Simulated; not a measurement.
Al47O73: several calculations on one system

## 1. Relaxation

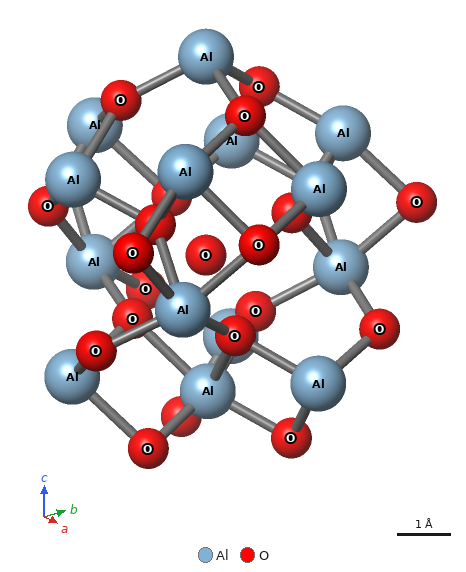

A defect cell of composition Al47O73 (cell charge +3), before the relaxation. Style: ball-and-stick. Shown: the atoms within 4.2 Å of the atom that moves most (axes of the cell of the calculation (origin shifted)), slightly off an axis.

Computed with an electronic-structure code, DFT, PBEsol, PAW, plane waves.

Settings: plane-wave cutoff 420 eV; k-point mesh 1 × 1 × 1; mesh shifted by (0.25, 0.25, 0.25); no spin polarisation; atoms relaxed in a fixed cell; force threshold 0.03 eV/Å; at most 80 steps.

```xyz
120
Lattice="9.5479 0.0000 0.0000 -4.7739 8.2687 0.0000 0.0000 0.0000 13.0136" Properties=species:S:1:pos:R:3 pbc="T T T"
Al    2.3761    1.3701    2.3995
Al    0.0738    5.4727    2.4518
Al    7.1641    1.3818    2.4184
Al    4.7585    5.5054    2.4270
Al   -0.0086    2.7403    0.2316
Al   -2.3714    6.8919    0.2495
Al    4.7716    2.7303    0.2748
Al    2.3761    6.8818    0.2419
Al   -0.0081    2.7030    4.0896
Al   -2.4426    6.8705    4.0995
Al    4.7832    2.7278    4.0747
Al    2.3615    6.8663    4.1403
Al   -0.0159    2.7296    6.7546
Al   -2.3822    6.8696    6.7726
Al    4.7757    2.7856    6.7654
Al    2.4178    6.8883    6.7642
Al   -4.7485    8.2678    4.5863
Al   -2.3857    4.1404    4.5579
Al    4.7856    0.0322    4.5683
Al    4.7850    8.2379    1.9465
Al    7.1600    4.0967    1.9805
Al    0.0129    8.2562    1.9013
Al    2.4259    4.1222    1.9280
Al    4.7670    8.2623    8.4389
Al    7.1466    4.1422    8.4426
Al    4.8225    0.0055    8.4477
Al    2.3712    4.1062    8.4545
Al    0.0066    0.0225   11.0760
Al   -2.3735    4.1377   11.0680
Al   -0.0034    8.2434   11.0832
Al    2.3430    4.1378   11.1078
Al    2.3626    1.3729    8.9396
Al    0.0039    5.4791    8.9178
Al    7.1739    1.3736    8.9449
Al    4.7632    5.5016    8.9008
Al    2.3963    1.3812    6.2553
Al   -0.0095    5.5227    6.2522
Al    7.1536    1.4113    6.2823
Al    4.7682    5.5174    6.2289
Al    2.4289    1.3639   12.7858
Al    0.0067    5.4986   12.7731
Al    7.1604    1.3763   12.7521
Al    4.7882    5.4937   12.7783
Al   -0.0125    2.7324   10.6095
Al   -2.3864    6.8602   10.5958
Al    4.8073    2.7638   10.5880
Al    2.3909    6.8603   10.6119
O     1.4579    0.0083    3.2471
O    -0.9388    4.1251    3.2741
O     6.2477    0.0161    3.2618
O     3.8612    4.1498    3.2851
O     3.1100    0.1231    1.0815
O     0.6926    4.2313    1.0905
O     7.8654    0.1425    1.0744
O     5.4890    4.2453    1.0641
O     8.7984    1.2539    3.2694
O    -3.0877    5.3844    3.2834
O     4.0472    1.2373    3.2356
O     1.6488    5.3902    3.2466
O     1.6306    2.8832    3.2832
O    -0.7274    7.0121    3.2225
O     6.4015    2.8753    3.2589
O     4.0367    7.0306    3.2419
O     0.9063    1.3705    1.0987
O    -1.4780    5.5132    1.0786
O     5.6985    1.3522    1.1015
O     3.2994    5.5044    1.0820
O     2.4050    4.0929    4.5852
O     1.6219    0.1045    7.5803
O    -0.7338    4.2410    7.5569
O     6.4094    0.0951    7.5913
O     4.0493    4.2840    7.6115
O     0.7566    1.4913    5.4103
O    -1.6940    5.6075    5.4288
O     5.5259    1.4418    5.4176
O     3.0901    5.5923    5.4353
O    -1.4302    2.7381    5.4182
O    -3.8449    6.9008    5.3806
O     3.2979    2.7252    5.4515
O     0.9146    6.8866    5.4347
O    -0.7658    1.4648   11.9213
O    -3.1334    5.6141   11.9509
O     4.0279    1.4937   11.9147
O     1.6186    5.6694   11.9372
O    -1.6413    2.8870    9.7590
O    -4.0388    7.0448    9.7640
O     3.1283    2.8757    9.7902
O     0.7238    6.9874    9.7512
O     3.1174    2.6485    1.0489
O     0.7376    6.7736    1.1122
O     7.9106    2.6481    1.1072
O     5.4868    6.7583    1.0901
O     3.8621    1.3421    7.5811
O     1.4884    5.5257    7.5953
O     8.6173    1.3353    7.6028
O     6.2419    5.5221    7.5944
O     1.6290    2.6486    7.5627
O    -0.7209    6.7753    7.5907
O     6.4107    2.6596    7.5619
O     4.0176    6.7490    7.6050
O     0.7163    4.0272    5.4199
O    -1.6597    8.1286    5.4813
O     5.5045    4.0182    5.3887
O     3.1000    8.1371    5.4570
O     1.4424    2.7282   11.9329
O    -0.9003    6.8920   11.9812
O     6.2711    2.7405   11.9529
O     3.8502    6.8831   11.9058
O     3.2876    0.0155    9.7604
O     0.9278    4.1186    9.7687
O     3.3240    8.2511    9.7676
O     5.7140    4.1296    9.7574
O     0.7198    1.2276    9.7651
O    -1.6895    5.3923    9.7448
O     5.4854    1.2741    9.7299
O     3.1021    5.3862    9.7768
O    -0.7285    4.0640   11.9119
O    -3.1549    8.1523   11.9349
O     4.0759    4.0109   11.9571
O     1.6283    8.1440   11.9452
```

**Where does the relaxation end?**

The atom that moves furthest is O68 (0.43 Å roughly along [−1 1 1]). By element the largest moves are O 0.43 Å, Al 0.19 Å. The cell stays as it was. Some distances before and after: O68–O101 1.885 → 1.255 Å, Al9–O101 2.012 → 2.330 Å, Al13–O101 2.000 → 2.310 Å, Al37–O101 1.859 → 2.066 Å. New near contacts form, among them: O68–O101 (1.88 → 1.26 Å). Among the angles between lasting bonds that change: Al9–O101–Al37 133.2° → 121.9°, O51–Al23–O53 161.9° → 172.9°, O59–Al23–O60 77.9° → 88.2°. After 11 geometry steps the energy has fallen by 2.806 eV per cell of the calculation. The largest force component goes from 2.2 to 0.015 eV/Å.

The end point in the same view:

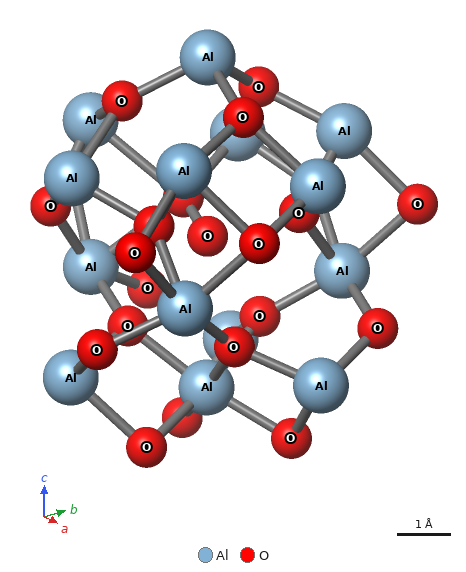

Limits of the set-up: the cell is charged, on a uniform background, and energies carry no finite-size correction.

## 2. Relaxation

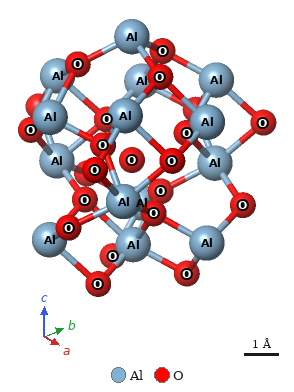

This is the input geometry for a relaxation of a defect cell of composition Al$_{47}$O$_{73}$ (cell charge −1). The picture is a ball-and-stick view of the atoms within 4.2 Å of the atom that moves most (axes of the cell of the calculation (origin shifted)), seen slightly off an axis.

Method: DFT, PBEsol, PAW, plane waves.

(plane-wave cutoff 420 eV; k-point mesh 1 × 1 × 1; mesh shifted by (0.25, 0.25, 0.25); no spin polarisation; atoms relaxed in a fixed cell; force threshold 0.03 eV/Å; at most 80 steps)

```
CELL_PARAMETERS angstrom
9.54786 0.00000 0.00000
-4.77393 8.26869 0.00000
0.00000 0.00000 13.01358
ATOMIC_POSITIONS crystal
Al 0.33171 0.16570 0.18439
Al 0.33866 0.66185 0.18840
Al 0.83389 0.16712 0.18584
Al 0.83129 0.66581 0.18650
Al 0.16481 0.33141 0.01780
Al 0.16838 0.83349 0.01917
Al 0.66485 0.33019 0.02111
Al 0.66500 0.83227 0.01859
Al 0.16260 0.32690 0.31426
Al 0.15962 0.83091 0.31501
Al 0.66592 0.32990 0.31311
Al 0.66253 0.83039 0.31815
Al 0.16339 0.33011 0.51904
Al 0.16590 0.83079 0.52043
Al 0.66863 0.33689 0.51987
Al 0.66976 0.83306 0.51978
Al 0.00261 0.99990 0.35243
Al 0.00051 0.50074 0.35024
Al 0.50317 0.00390 0.35104
Al 0.99930 0.99628 0.14957
Al 0.99762 0.49544 0.15218
Al 0.50060 0.99849 0.14610
Al 0.50334 0.49853 0.14815
Al 0.99889 0.99923 0.64847
Al 0.99897 0.50095 0.64876
Al 0.50543 0.00067 0.64915
Al 0.49664 0.49660 0.64967
Al 0.00206 0.00272 0.85111
Al 0.00161 0.50040 0.85050
Al 0.49811 0.99694 0.85166
Al 0.49560 0.50042 0.85356
Al 0.33046 0.16603 0.68694
Al 0.33172 0.66263 0.68527
Al 0.83443 0.16612 0.68735
Al 0.83154 0.66535 0.68396
Al 0.33449 0.16704 0.48067
Al 0.33296 0.66791 0.48044
Al 0.83457 0.17068 0.48275
Al 0.83304 0.66727 0.47865
Al 0.33687 0.16495 0.98250
Al 0.33319 0.66499 0.98152
Al 0.83317 0.16645 0.97991
Al 0.83369 0.66440 0.98192
Al 0.16391 0.33046 0.81526
Al 0.16488 0.82966 0.81421
Al 0.67062 0.33425 0.81361
Al 0.66525 0.82968 0.81545
O 0.15319 0.00100 0.24951
O 0.15111 0.49888 0.25159
O 0.65533 0.00195 0.25064
O 0.65534 0.50187 0.25243
O 0.33317 0.01489 0.08310
O 0.32840 0.51172 0.08380
O 0.83240 0.01724 0.08256
O 0.83161 0.51342 0.08177
O 0.99733 0.15165 0.25123
O 0.00220 0.65118 0.25231
O 0.49871 0.14963 0.24863
O 0.49863 0.65189 0.24948
O 0.34513 0.34869 0.25229
O 0.34782 0.84803 0.24763
O 0.84433 0.34773 0.25043
O 0.84792 0.85027 0.24912
O 0.17780 0.16574 0.08442
O 0.17858 0.66675 0.08288
O 0.67861 0.16354 0.08464
O 0.67841 0.66569 0.08314
O 0.49938 0.49499 0.35234
O 0.17619 0.01264 0.58249
O 0.17960 0.51290 0.58069
O 0.67704 0.01151 0.58334
O 0.68315 0.51810 0.58489
O 0.16942 0.18035 0.41574
O 0.16166 0.67816 0.41716
O 0.66594 0.17437 0.41630
O 0.66181 0.67633 0.41767
O 0.01578 0.33114 0.41635
O 0.01459 0.83457 0.41346
O 0.51020 0.32958 0.41891
O 0.51222 0.83286 0.41762
O 0.00837 0.17715 0.91607
O 0.01131 0.67896 0.91834
O 0.51219 0.18064 0.91556
O 0.51234 0.68564 0.91729
O 0.00267 0.34914 0.74991
O 0.00299 0.85199 0.75030
O 0.50153 0.34778 0.75231
O 0.49833 0.84505 0.74931
O 0.48666 0.32031 0.08060
O 0.48685 0.81919 0.08547
O 0.98865 0.32026 0.08508
O 0.98333 0.81733 0.08376
O 0.48566 0.16232 0.58255
O 0.49002 0.66826 0.58365
O 0.98328 0.16149 0.58422
O 0.98767 0.66784 0.58358
O 0.33077 0.32031 0.58114
O 0.33419 0.81939 0.58329
O 0.83226 0.32165 0.58108
O 0.82889 0.81621 0.58439
O 0.31854 0.48704 0.41648
O 0.31770 0.98306 0.42120
O 0.81949 0.48595 0.41408
O 0.81672 0.98408 0.41933
O 0.31604 0.32994 0.91695
O 0.32246 0.83351 0.92067
O 0.82252 0.33144 0.91849
O 0.81947 0.83243 0.91487
O 0.34527 0.00188 0.75001
O 0.34623 0.49810 0.75066
O 0.84708 0.99787 0.75057
O 0.84817 0.49942 0.74978
O 0.14962 0.14847 0.75038
O 0.14912 0.65214 0.74882
O 0.65156 0.15409 0.74767
O 0.65060 0.65140 0.75128
O 0.16945 0.49149 0.91534
O 0.16253 0.98592 0.91711
O 0.66943 0.48507 0.91882
O 0.66300 0.98492 0.91791
```

> Predict the outcome.

O68 moves most: 0.87 Å along [1 1 3]. By element the largest moves are O 0.87 Å, Al 0.20 Å. The cell stays as it was. Among the contacts that change: O68–O76 1.855 → 1.462 Å, Al23–O60 2.001 → 1.851 Å, Al9–O77 1.946 → 2.091 Å, Al23–O67 1.841 → 1.978 Å. New near contacts form, among them: O68–O76 (1.85 → 1.46 Å). Bond angles that change, for instance: O59–Al23–O60 77.9° → 93.3°, O51–Al23–O53 161.9° → 176.2°, O51–Al23–O59 79.6° → 93.4°. The energy falls by 5.370 eV per cell of the calculation in 12 geometry steps. Largest force component: 2.5 eV/Å at the start, 0.019 eV/Å at the end.

The end point in the same view:

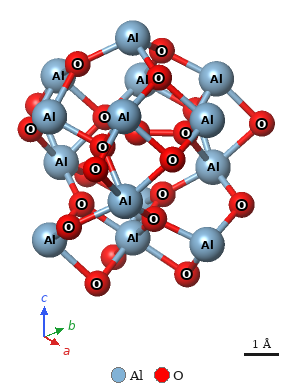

Limits of the set-up: the cell is charged, on a uniform background, and energies carry no finite-size correction.

## 3. Defect

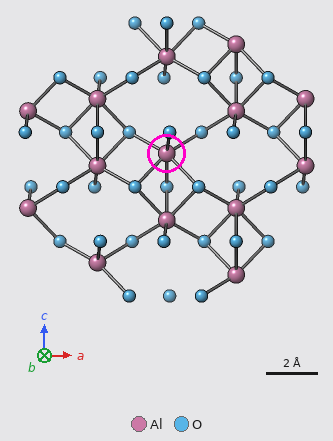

Perfect Al$_{2}$O$_{3}$. A ball-and-stick model of the atoms within 6.0 Å of one point, in a slice 3.4 Å thick across the line of sight, seen along the b axis.

Computed with DFT, PBEsol, PAW, plane waves. Set-up: plane-wave cutoff 420 eV; k-point mesh 1 × 1 × 1; mesh shifted by (0.25, 0.25, 0.25); no spin polarisation. Fermi-Dirac smearing of 0.01 eV. A uniform background neutralises the charged cell. The axes drawn are those of the host's conventional cell.

An aluminium atom is replaced by oxygen at the ringed place, in charge state +3. The supercell has 120 sites, and the atoms are relaxed at the host's cell.

**Predict the relaxed surroundings of the defect.**

In the host the Al atom has 6 O at 1.86 to 1.97 Å; the O atom ends with 1 O at 1.26 Å. Of the host's atoms, an oxygen atom moves furthest from its site, by 0.31 Å. The O atom itself moves about 0.41 Å from where it was put, the exact value depending on how a shift of the host is counted.

The relaxed defect, seen from the same direction:

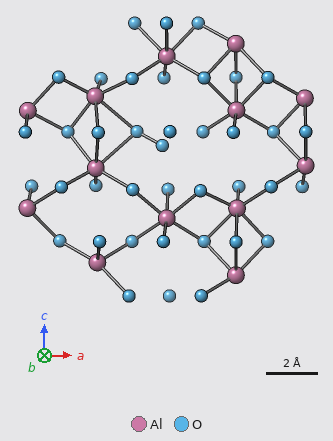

Limits of the set-up: the cell is charged, on a uniform background, and energies carry no finite-size correction.

## 4. Defect

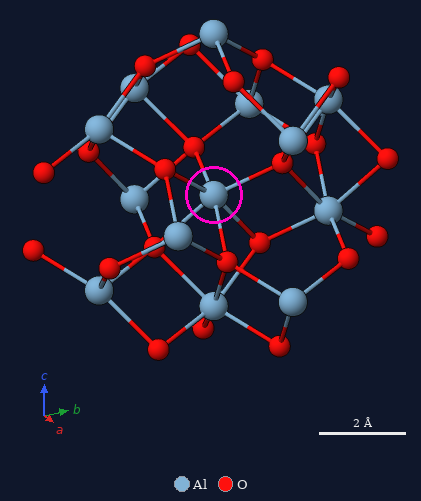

Perfect Al2O3. A ball-and-stick model of the atoms within 4.6 Å of one point, in a slice 5.0 Å thick across the line of sight, seen slightly off an axis.

Level of theory: DFT, PBEsol, PAW, plane waves. Set-up: plane-wave cutoff 420 eV; k-point mesh 1 × 1 × 1; mesh shifted by (0.25, 0.25, 0.25); collinear spin. Fermi-Dirac smearing of 0.01 eV. A uniform background neutralises the charged cell. The axes drawn are those of the host's conventional cell.

An aluminium atom is replaced by oxygen at the ringed place, in charge state −2. The supercell has 120 sites, and the atoms are relaxed at the host's cell.

Predict the relaxed surroundings of the defect.

In the host the Al atom has 6 O at 1.86 to 1.97 Å; the O atom ends with 6 O at 2.01 to 2.31 Å. Of the host's atoms, an oxygen atom moves furthest from its site, by 0.24 Å. The O atom itself moves about 0.21 Å from where it was put, the exact value depending on how a shift of the host is counted. The cell's net moment is 3.00 μB.

The relaxed defect, seen from the same direction:

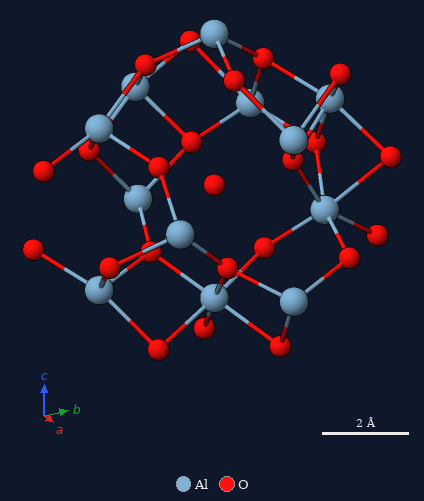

Limits of the set-up: the cell is charged, on a uniform background, and energies carry no finite-size correction.

Timing: 3 timed runs behind this (PBEsol relaxation; inputs of 120 atoms) needed 8.2 to 14 s of wall time each, on one NVIDIA GB200 GPU, with 8 threads of Arm Neoverse V2. Launch command: `dft run in.yaml --threads 8 --pin off --max-ram 118750MiB --runs-dir r --events-out ev --progress --plain --backend cuda --devices 0, --max-vram 170GiB`. The machines were shared, and the program was a development build.
